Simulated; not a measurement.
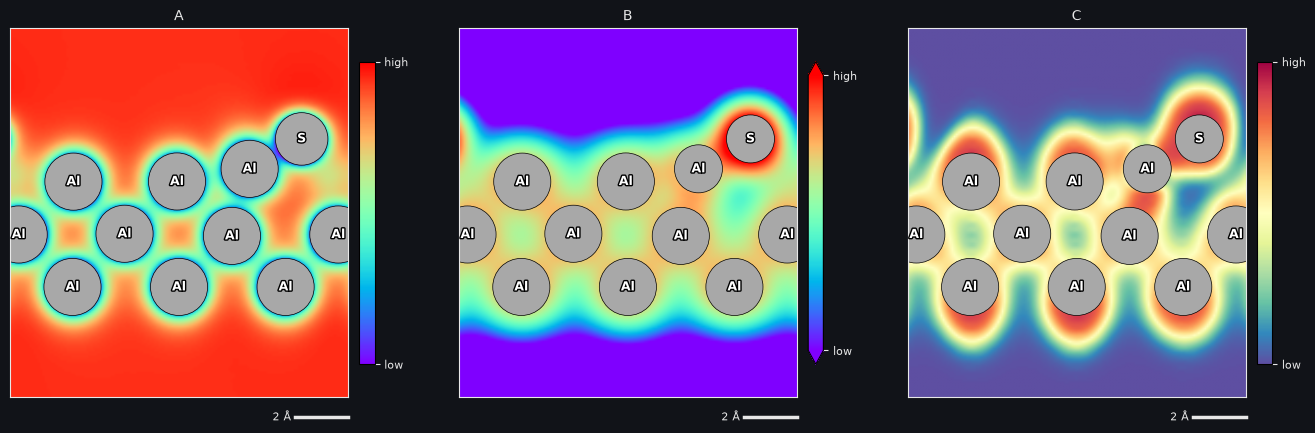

Al27S (slab): 3 fields on the (110) plane of the calculation cell, a cut from vacuum to vacuum, with unlabelled colour scales. Grey discs cover the atomic cores.

Computed without spin polarisation.

These are results of DFT PBEsol, scalar-relativistic, plane waves, PAW, not measurements.

```xyz
28
Lattice="8.5913 0.0000 0.0000 0.0000 8.5913 0.0000 0.0000 0.0000 15.0500" Properties=species:S:1:pos:R:3 pbc="T T T"
Al    0.0000    0.0000    1.0001
Al    2.8638    0.0000    1.0001
Al    5.7276    0.0000    1.0001
Al    0.0000    2.8638    1.0001
Al    2.8638    2.8638    1.0001
Al    5.7276    2.8638    1.0001
Al    0.0000    5.7276    1.0001
Al    2.8638    5.7276    1.0001
Al    5.7276    5.7276    1.0001
Al    1.3907    1.4340    2.9819
Al    4.2641    1.4663    3.0211
Al    7.1876    1.4457    2.9909
Al    1.4151    4.3073    2.9930
Al    4.2925    4.3416    2.9936
Al    7.1867    4.3521    3.0710
Al    1.3565    7.1332    3.0877
Al    4.2780    7.1453    2.9814
Al    7.1427    7.1622    2.9403
Al    0.0499    0.7434    5.2889
Al    2.8287    8.5604    5.0071
Al    5.6844    0.0661    5.0082
Al    0.0407    3.4385    5.2481
Al    2.8772    2.8260    5.0019
Al    5.7699    2.9077    5.0121
Al    7.7039    6.7731    5.4887
Al    2.3874    5.6776    5.2299
Al    5.1356    5.7398    5.2288
S     0.4669    5.3320    6.6253
```

> The panels show electron localisation function, electrostatic potential energy of an electron and valence pseudo-density in some order. Assign them.

Panel A: electrostatic potential energy of an electron (low next to the atoms, rising into the space between them). Panel B: valence pseudo-density. Panel C: electron localisation function. From the grid: Al–S (2.28 Å): the density is about 0.57 e/Å³ at the midpoint; the ELF peaks at about 0.90 in the valence shell of S, 0.9 Å from its nucleus, and is about 0.90 at the midpoint.

Cost: the PBEsol relaxation behind this (28 atoms in its input) took 3.2 min of wall time on 2 threads of Intel Xeon Platinum 8375C (Ice Lake). Launch command: `dft run input.yaml --threads 2 --pin off --max-ram 5120MiB --backend cpu --events-out ev --progress --plain --runs-dir out`. The host was shared with other jobs. The program was a development build.
